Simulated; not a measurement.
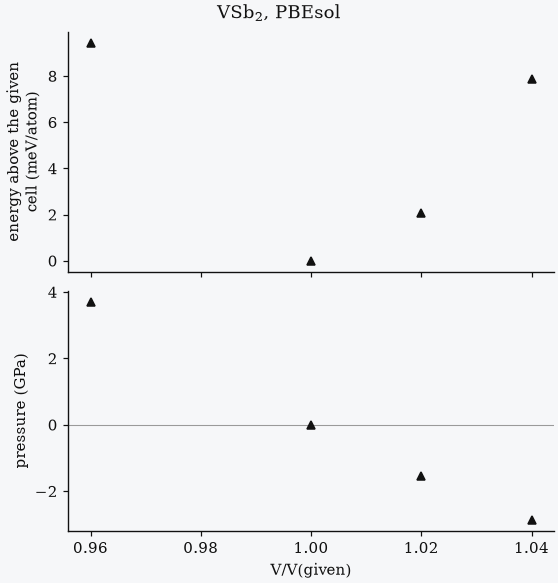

The plot gives the computed energy above the given cell and pressure against V/V(given) for VSb₂, space group P-3m1 (No. 164) (cell built by us, not taken from a database).

Cell as given: a = 3.394 Å, b = 3.394 Å, c = 6.305 Å, α = 90.00°, β = 90.00°, γ = 120.00°; 3 atoms.

Calculation: plane-wave density functional theory, PAW datasets, Gaussian smearing 0.05 eV: equation of state, the given cell scaled in volume with shape and atoms relaxed at each volume (as far as symmetry leaves them free); third-order Birch-Murnaghan fit. Level: PBEsol, collinear spin. The state reached is without moments.

| setting | value |
| --- | --- |
| PAW set | soft_2 |
| wave cutoff | 420 eV |
| k mesh | 10×10×6 |
| symmetry use | detected |

V(given) is 20.97 Å³/atom.

The point at V/V(given) 0.98 is left out of the plot. What does the calculation give there?

```tsv
V/V(given)	energy above the given cell (meV/atom)	pressure (GPa)
0.98	2.27	1.731
```

Limits of the calculation: no dispersion term, layers or molecules are underbound; not tested for a lower state; in some of the runs the starting moments died away.

Time and hardware: 5 of the runs behind this (inputs of 3 atoms) needed 15 to 28 s of wall time each (median 27 s), on 4 threads (processor not recorded). The program was a development build.
